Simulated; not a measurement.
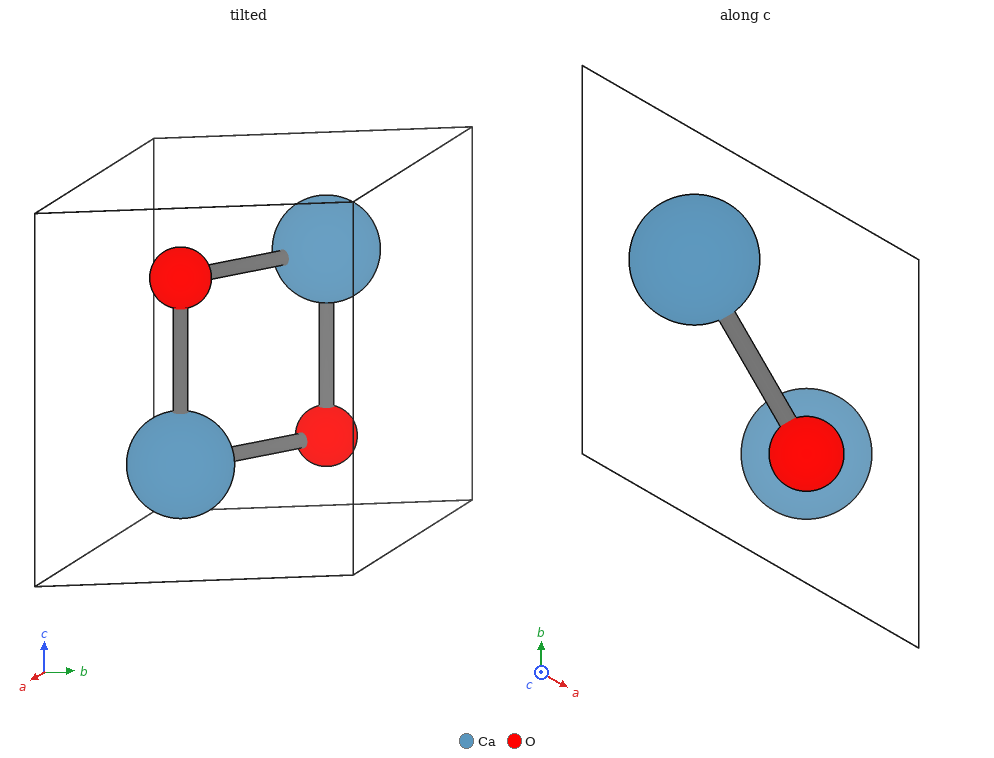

We look at a ball-and-stick model of the crystal slightly off an axis and along the c axis. The wireframe shows the conventional unit cell.

CaO, space group P6_3/mmc (No. 194), a = 3.981 Å, b = 3.981 Å, c = 4.770 Å, α = 90.00°, β = 90.00°, γ = 120.00°. Origin of the cell: a structure type filled with these elements by a generator (whether the compound takes this form wasn't checked). Earlier steps of the study may have refined or changed the cell and positions. A calculation with the program used it as input.

This one geometry was computed with an electronic-structure code (DFT, plane waves, PAW) at six levels of theory: LDA, dielectric-dependent PBE0 (fraction 1/eps_inf of PBE), r2SCAN, r2SCANh, PBE and HSE06. It was relaxed beforehand with r2SCAN.

Question: Which level gives the highest pressure at this volume, and what does that say about its equilibrium volume?

Answer: Highest: PBE (1.8 GPa), which points to the largest equilibrium volume. Lowest, with the smallest volume: LDA (-5.1 GPa). Levels within 0.5 GPa of each other can't be told apart.

Question: How does the band gap change with the level of theory?

Answer: LDA: a gap of 3.04 eV, direct; PBE: a gap of 3.21 eV, direct; r2SCAN: a gap of 3.63 eV, direct; r2SCANh: a gap of 4.38 eV, direct; HSE06: a gap of 4.58 eV, direct; dielectric-dependent PBE0 (fraction 1/eps_inf of PBE): a gap of 5.70 eV, direct.

Question: Collect the results in a table.

Answer:
| level | cutoff (eV) | k-mesh of the run's cell | gap (eV) | pressure (GPa) |
| --- | --- | --- | --- | --- |
| LDA | 420 | 12×12×6 | 3.04 | -5.1 |
| dielectric-dependent PBE0 (fraction 1/eps_inf of PBE) | 420 | 6×6×4 | 5.70 | -0.2 |
| r2SCAN | 500 | 12×12×6 | 3.63 | 0.0 |
| r2SCANh | 500 | 6×6×4 | 4.38 | -0.3 |
| PBE | 420 | 12×12×6 | 3.21 | 1.8 |
| HSE06 | 420 | 6×6×4 | 4.58 | 0.2 |

Gaps are taken on the k-mesh, the band path or extra points of each run.

Time and hardware: 6 timed runs behind this (inputs of 4 atoms) took 6.1 s to 3.2 min of wall time each (median 64 s), on 2 threads of Arm Neoverse N1. Among them: LDA single point, 6.1 s; PBE band structure, 8.9 s; r2SCAN single point, 19 s; HSE06 single point, 1.8 min; r2SCANh single point, 2.4 min. Launch command: `dft run input.yaml --threads 2 --pin off --max-ram 2211MiB --backend cpu --events-out ev --progress --plain --runs-dir out`. This isn't a like-for-like benchmark. The hosts were shared, so the times are rough. The program was a development build.
